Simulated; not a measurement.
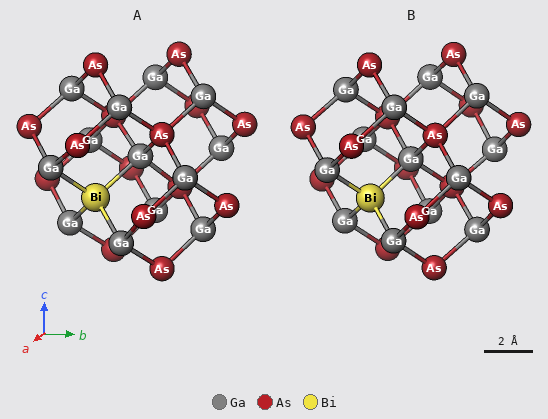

Two geometries of crystalline Ga32As31Bi (a generated structure, set up in P1), drawn at one scale. One is the start of a relaxation, the other its converged end. A ball-and-stick model of the atoms within 5.0 Å of the atom that moves most (axes of the cell of the calculation (origin shifted)), seen slightly off an axis.

Level of theory: DFT, PBEsol, PAW, plane waves. Settings: plane-wave cutoff 420 eV; k-point mesh 1 × 1 × 1; mesh shifted by (0.25, 0.25, 0.25); no spin polarisation; cell relaxed at fixed shape; force threshold 0.03 eV/Å; at most 80 steps.

Question: Which one is relaxed?

Answer: Structure A is the relaxed one. The atom that moves furthest relative to the cell is a Ga atom (0.20 Å along [−1 1 1]). Largest moves by element: Ga 0.20 Å, As 0.09 Å, Bi 0.04 Å. The volume changes by −0.1 %, with a = b = c 11.361 → 11.358 Å (0.0 %). Some distances before and after: Bi–Ga 2.431 → 2.640 Å, Bi–Ga 2.482 → 2.641 Å, As–Ga 2.516 → 2.443 Å, As–Ga 2.519 → 2.463 Å. Bond angles that change, for instance: Ga–As–Ga 111.5° → 105.9°, As–Ga–As 107.6° → 112.4°, As–Ga–Bi 110.7° → 106.1°. Within 0.06 Å the space group is P1 at the start and P-43m at the end; at a tighter tolerance small leftover displacements or strains of the cell lower it. Over 3 geometry steps the energy falls by 1.155 eV per cell of the calculation. Largest force component: 1.6 eV/Å at the start, 0.027 eV/Å at the end. The pressure goes from 0.24 to 0.01 GPa.

The run behind this (64 atoms in its input) took 5.3 s (wall time) on one NVIDIA GB200 GPU, with 8 threads of Arm Neoverse V2. Launch command: `dft run in.yaml --threads 8 --pin off --max-ram 118750MiB --runs-dir r --events-out ev --progress --plain --backend cuda --devices 0, --max-vram 170GiB`. The host was shared, so the time is rough. The program was a development build.
